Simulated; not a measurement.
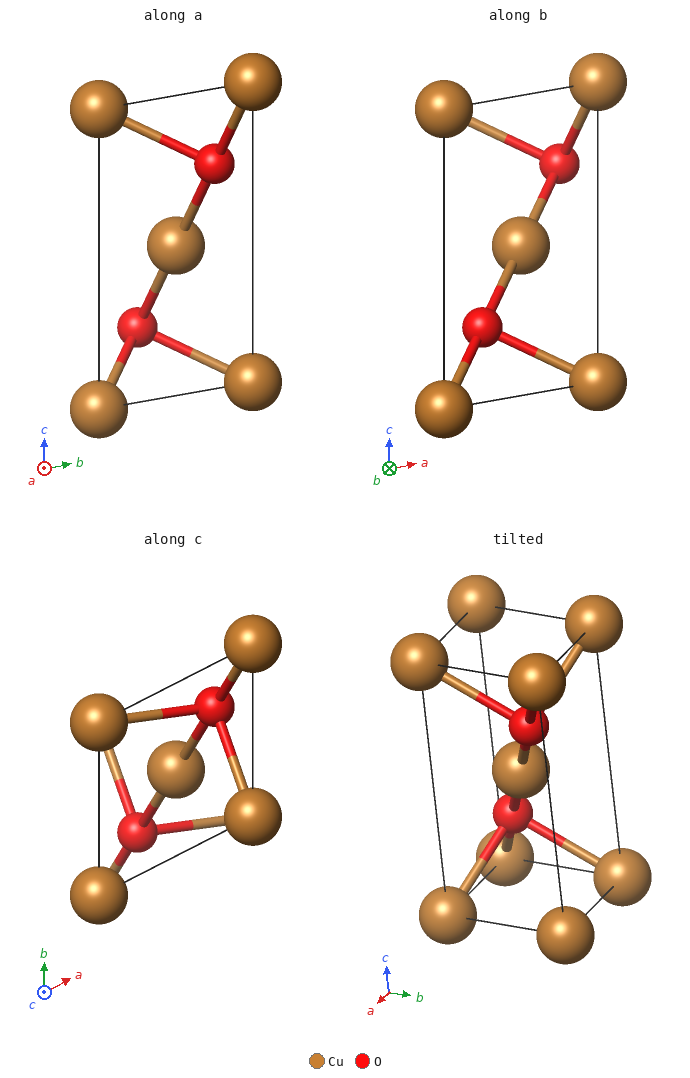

The figure gives a ball-and-stick picture of the atoms, viewed along the a axis, along the b axis, along the c axis and slightly off an axis. Lines trace the edges of the unit cell.

Lattice parameters: a = 2.971 Å, b = 2.971 Å, c = 5.157 Å, α = 73.26°, β = 73.26°, γ = 60.00°. Put a along x and b in the xy plane.

**Give the atomic positions as a POSCAR file.**

```
Cu O
1.0
     2.971    0.000    0.000
     1.485    2.573    0.000
     1.485    0.858    4.863
Cu O
2 2
Direct
  0.0000 0.0000 0.0000
  0.5000 0.5000 0.5000
  0.7500 0.7500 0.7500
  0.2500 0.2500 0.2500
```

The structure comes from a generated cell, made by putting these elements into a known structure type (the compound may or may not exist in this form). A relaxation with DFT, PAW plane waves, r2SCAN gave the geometry drawn.

Cost: the run behind this (4 atoms in its input) took 43 s (wall time) on 2 threads of Intel Xeon 6975P-C (Granite Rapids), with a peak memory of 0.79 GiB. The host was shared with other jobs. The program was a development build.
